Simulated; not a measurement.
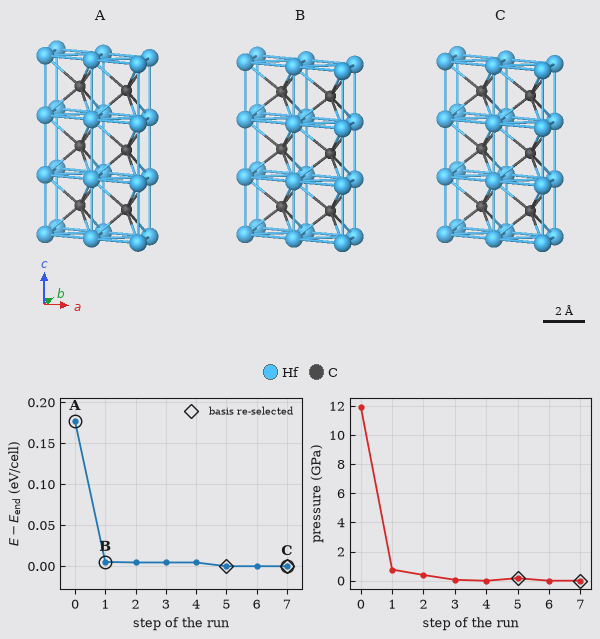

Frames of a relaxation of crystalline HfC (built on the WC type), marked on the history of the run. Style: ball-and-stick. Shown: the cell of the calculation, repeated 2 × 1 × 3 with one cell outlined, slightly off an axis.

The calculation used DFT PBEsol, scalar-relativistic, plane waves, PAW.

The input:
```yaml
crystal:
  lattice:
    - [3.0557770295, 0.0, 0.0]
    - [-1.5278885148, 2.6463805359, 0.0]
    - [0.0, 0.0, 2.982286985]
  atoms:
    - { symbol: Hf, position: [0.0, 0.0, 0.0] }
    - { symbol: C, position: [0.6666666667, 0.3333333333, 0.5] }
basis:
  ecutwfc: 420
  ecutrho_ratio: 4
kpoints:
  mp_grid: { grid: [12, 12, 10] }
hamiltonian:
  xc: pbesol
scf:
  occupations: { method: gaussian, width: 0.05 }
output:
  forces: true
  stress: true
  eigenvalues: true
relax:
  f_tol: 0.01
  max_steps: 60
  cell: { stress_tol: 0.04 }
```

Run as
```bash
dft run input.yaml --threads 4 --pin off --max-ram 4096MiB --backend cpu --events-out ev --progress --plain --runs-dir out
```

Describe the path.

Answer. After 5 accepted moves (7 points after the start) the energy has fallen by 0.177 eV per cell of the calculation. All forces vanish by symmetry, so only the cell relaxes. Pressure: 11.96 GPa at the start and 0.00 GPa at the end. The SCF was repeated twice at an unchanged geometry on a basis and grid sized afresh for the cell, which shifted the energy by 4.6 meV per cell of the calculation at most. No atom moves by more than 0.005 Å relative to the cell. Cell: a = b 3.056 → 3.204 Å (+4.9 %), c 2.982 → 2.884 Å (−3.3 %). Volume +6.3 %. Near-neighbour distances that change, for instance: Hf1–Hf1 3.056 → 3.204 Å, Hf1–Hf1 (another image) 2.982 → 2.884 Å, Hf1–C2 2.310 → 2.346 Å. Among the angles between lasting bonds that change: Hf1–C2–Hf1 80.4° → 75.9°, Hf1–C2–Hf1 82.8° → 86.2°. The space group stays P-6m2 (No. 187). The run took of the order of 90 core-seconds on a shared host. Energy changes below include the shifts from bases selected anew. From step 0 to 1: volume +5.9 %, energy −0.172 eV per cell of the calculation. From step 1 to 7: volume +0.4 %, energy −5.2 meV per cell of the calculation.

```csv
step,"E − E(0), meV/atom","pressure, GPa","volume, Å³/atom",note
0,0.00,11.96,12.059,
1,-85.99,0.77,12.774,
2,-86.32,0.40,12.788,
3,-86.32,0.07,12.806,
4,-86.32,0.00,12.810,
5,-88.61,0.18,12.810,"same geometry, new basis"
6,-88.60,0.00,12.822,
7,-88.62,0.00,12.822,"same geometry, new basis"
```
